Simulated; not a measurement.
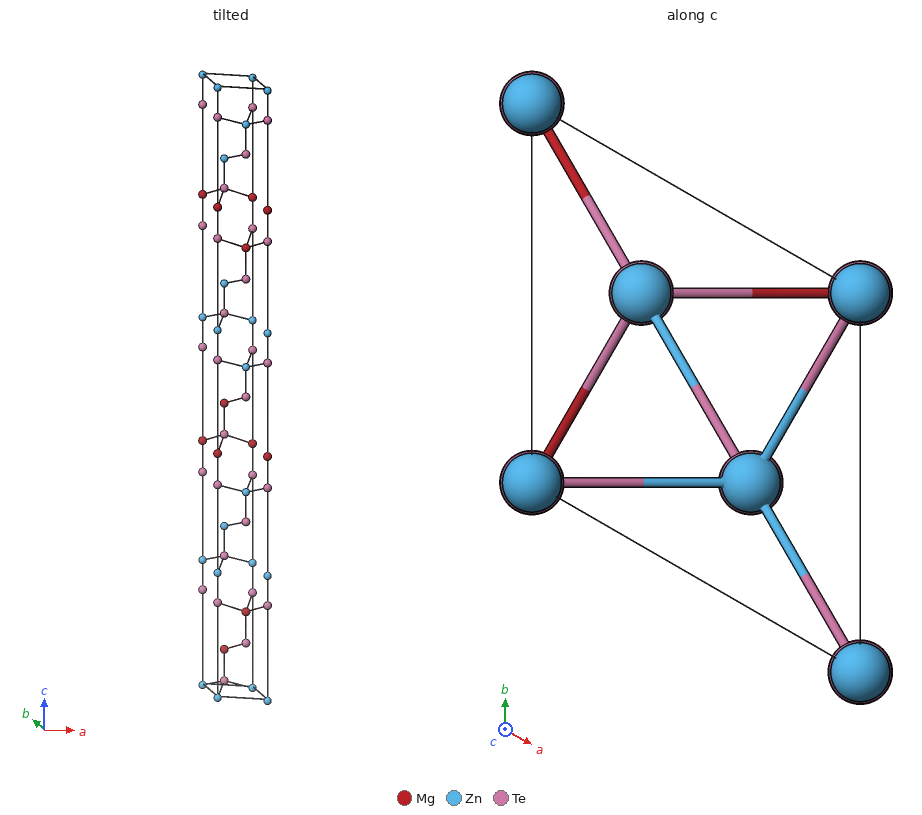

View slightly off an axis and along the c axis, drawn as a ball-and-stick model. The frame is the conventional unit cell; atoms at its boundary are shown with their periodic copies. Cell: a = 4.45 Å, b = 4.45 Å, c = 54.91 Å, α = 90.00°, β = 90.00°, γ = 120.00°.

It goes back to a structure type filled with these elements by a generator (whether the compound takes this form wasn't checked). Earlier steps of the study, as a rule a relaxation of our own, may have changed the cell and positions, so they can lie some per cent off the listed ones. It went into a calculation with the program.

**Describe the arrangement of the atoms.**

Formula: Mg$_{2}$Zn$_{3}$Te$_{5}$. Space group R3m (No. 160), lattice rhombohedral (trigonal R). One cell contains 6 Mg, 9 Zn, 15 Te, 30 atoms in all. Each Mg atom is coordinated by four Te in a tetrahedral arrangement at about 2.8 Å. Each Zn atom is coordinated by four Te in a tetrahedral arrangement at about 2.7 Å. Neighbours within bonding distance: Te 4. The bonds build a three-dimensional framework.

Setup: unnamed code, DFT PBEsol, scalar-relativistic, plane waves, PAW; a plane-wave cutoff of 420 eV, k-points about 0.27 Å⁻¹ apart, Gaussian smearing of 0.02 eV, no spin polarisation.

**Is it conducting or gapped at this level?**

A semiconductor at this level, with a gap of 1.18 eV, direct.

**What net charge does each kind of atom have (Bader)?**

Mg +1.53 e; Zn +0.51 e; Te -1.54 to -0.51 e.

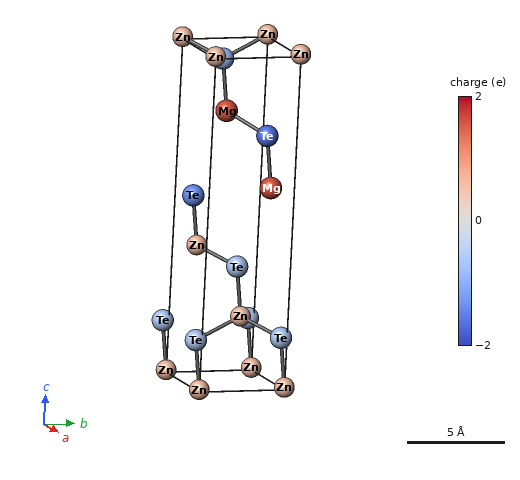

The atoms coloured by those charges. The run's cell of 10 atoms is drawn in a reduced setting, so axes and origin can differ from the first picture.

**Is the structure relaxed at this level of theory?**

No. The largest force is 0.12 eV/Å, on Te. The pressure is -1.9 GPa, so the cell would contract.

Run time: the PBEsol single point behind this (10 atoms in its input) took 5 min (wall time) on 4 threads of Intel Xeon at 2.5 GHz (Skylake/Cascade Lake), with a peak memory of 2.2 GiB. Command: `dft run input.yaml --threads 4 --pin off --max-ram 8192MiB --backend cpu --events-out ev --progress --plain --runs-dir out`. The host was shared, so the time is rough. The program was a development build.
